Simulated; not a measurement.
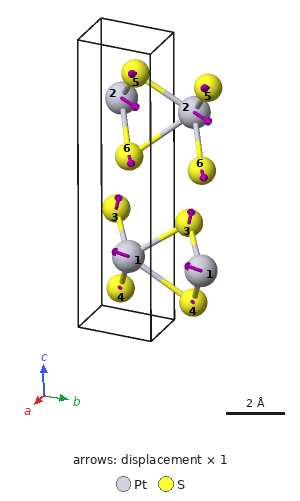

A relaxation of a crystal of PtS2 (built on the 2H (MoS2) bulk type). The starting structure is drawn; purple arrows show the displacements (the part carried along by the change of the cell is left out), at their true length.

A ball-and-stick model of the cell of the calculation, reduced to other axes, repeated 1 × 2 × 1 with one cell outlined, seen slightly off an axis. Lengths and directions refer to the drawn axes.

Case: shaken.

Method: DFT, PBEsol, plane waves, PAW. Settings: plane-wave cutoff 420 eV; k-point mesh 6 × 6 × 2; occupations fermi dirac; smearing width 0.05 eV; no spin polarisation; cell and atoms relaxed; force threshold 0.01 eV/Å; at most 120 steps.

Question: Describe the change and its energy.

Answer: The largest move relative to the cell is that of Pt2, 1.38 Å roughly along [1 1 0]. By element the largest moves are Pt 1.38 Å, S 1.05 Å. Cell: a 3.425 → 3.495 Å (+2.0 %), b 3.438 → 4.057 Å (+18.0 %), c 10.291 → 8.945 Å (−13.1 %), α 89.2° → 90.0°, β 89.4° → 90.0°, γ 61.1° → 64.5°. Volume +7.9 %. Near-neighbour distances that change, for instance: S4–S5 2.791 → 4.096 Å, Pt2–S5 2.460 → 3.635 Å, Pt1–S3 2.515 → 3.635 Å, S4–S5 (another image) 3.097 → 2.138 Å. New near contacts form: S3–S6 (2.96 → 2.14 Å), S4–S5 (3.10 → 2.14 Å). Near contacts open: Pt1–S3 (2.52 → 3.63 Å), Pt1–S4 (2.78 → 3.63 Å), Pt2–S5 (2.46 → 3.64 Å), Pt2–S6 (2.78 → 3.63 Å). Among the angles between lasting bonds that change: S5–Pt2–S6 135.6° → 163.2°, S5–Pt2–S6 139.9° → 163.2°, S3–Pt1–S4 141.1° → 163.2°. The space group (tolerance 0.01 Å) goes from P1 (No. 1) to Cmcm (No. 63). The energy falls by 391 meV per atom in 24 accepted moves (28 points after the start). The largest force component goes from 0.88 to 0.0023 eV/Å. The pressure goes from 0.50 to −0.01 GPa. The line search rejected the trial steps at points 12, 25 of the run, counted from 0. At 2 points the geometry stayed and the basis and grid were re-selected for the new cell (energy shift of 3.7 meV per atom at most each time). The run took 2.5 min on 2 threads of Arm Neoverse V2, with other jobs on the host, peak memory 0.41 GiB.

Limits of the set-up: without a dispersion correction the spacing of layers or molecules that only dispersion holds together is unreliable.
